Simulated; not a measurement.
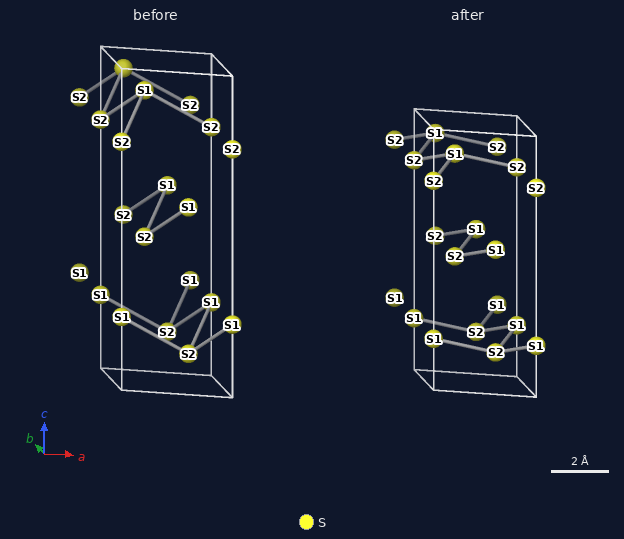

The structure of a crystal of S (built on the grey arsenic (A7)_166 type) (coarse preliminary run) before (left) and after (right) a relaxation, at one scale.

A ball-and-stick model of the conventional cell (3 times the calculation's cell), repeated 1 × 2 × 1 with one cell outlined, seen slightly off an axis. Lengths and directions refer to the drawn axes.

Case: grey arsenic (A7) type (R-3m, No. 166).

These are results of DFT PBEsol, scalar-relativistic, plane waves, PAW, not measurements. Set-up: plane-wave cutoff 420 eV; k-point mesh 6 × 6 × 6; occupations gaussian; smearing width 0.1 eV; no spin polarisation; cell and atoms relaxed; force threshold 0.04 eV/Å; at most 70 steps.

### Describe what moved and what it gained.

After 7 accepted moves (10 points after the start) the energy has fallen by 866 meV per atom. Largest force component: 0.84 eV/Å at the start, 0.0039 eV/Å at the end. The pressure goes from −12.94 to −0.07 GPa. The line search rejected the trial steps at points 4, 5 of the run, counted from 0. At 1 point the geometry stayed and the basis and grid were re-selected for the new cell (energy shift of 0.2 meV per atom at most each time). The largest moves relative to the cell, 0.29 Å, are those of S1 and S2. S1 goes along −c. The volume changes by −30.3 %, with a = b 4.162 → 3.860 Å (−7.3 %), c 11.578 → 9.386 Å (−18.9 %). Among the contacts that change: S1–S2 2.786 → 2.301 Å. The space group stays R-3m (No. 166).

Time and hardware: a run of the PBEsol cell relaxation behind this (2 atoms in its input) needed 11 s of wall time on one thread (processor not recorded). The program was a development build.
